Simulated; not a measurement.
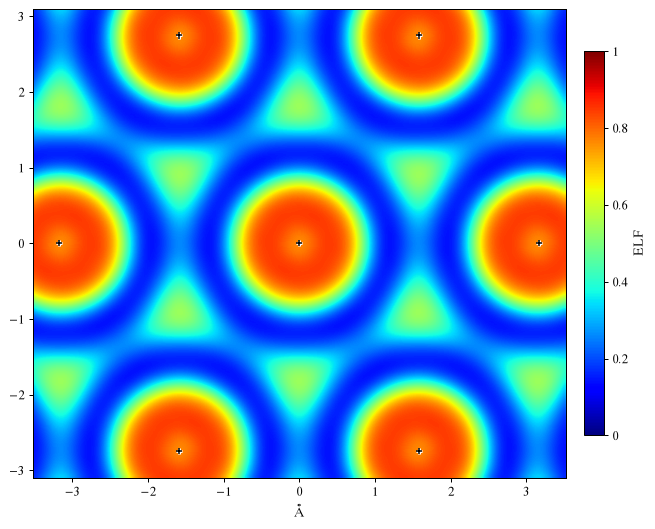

The electron localisation function on a plane through atoms (crosses mark nuclei in the plane).

The calculation used DFT PBE, scalar-relativistic, plane waves, PAW.

Candidates:
A. CsGeBr3, a = 8.06 Å, b = 8.06 Å, c = 10.33 Å, α = 90.00°, β = 90.00°, γ = 120.00°. Space group R3m; a structure generated by program, which may or may not match a known phase.
B. Hf, a = 4.48 Å, b = 4.48 Å, c = 4.48 Å, α = 90.00°, β = 90.00°, γ = 90.00°. Space group Fm-3m; a structure generated by program, which may or may not match a known phase.
C. Co, a = 2.34 Å, b = 2.34 Å, c = 2.34 Å, α = 90.00°, β = 90.00°, γ = 90.00°. Space group Pm-3m; a structure generated by program, which may or may not match a known phase; spin-polarised.

Question: Which candidate gave the map?

Answer: Candidate B: Hf on the (111) plane of the conventional cell, which holds Hf. Hf–Hf (3.17 Å): the ELF is about 0.25 at the midpoint (no localised pair shows between them).

Timing: 3 timed runs behind this (PBE cell relaxation) needed 97 s to 3.9 min of wall time each, on one thread of Arm Neoverse N1. Launch command: `dft run input.yaml --threads 1 --pin off --max-ram 2560MiB --backend cpu --events-out ev --progress --plain --runs-dir out`. The hosts were shared, and the program was a development build.
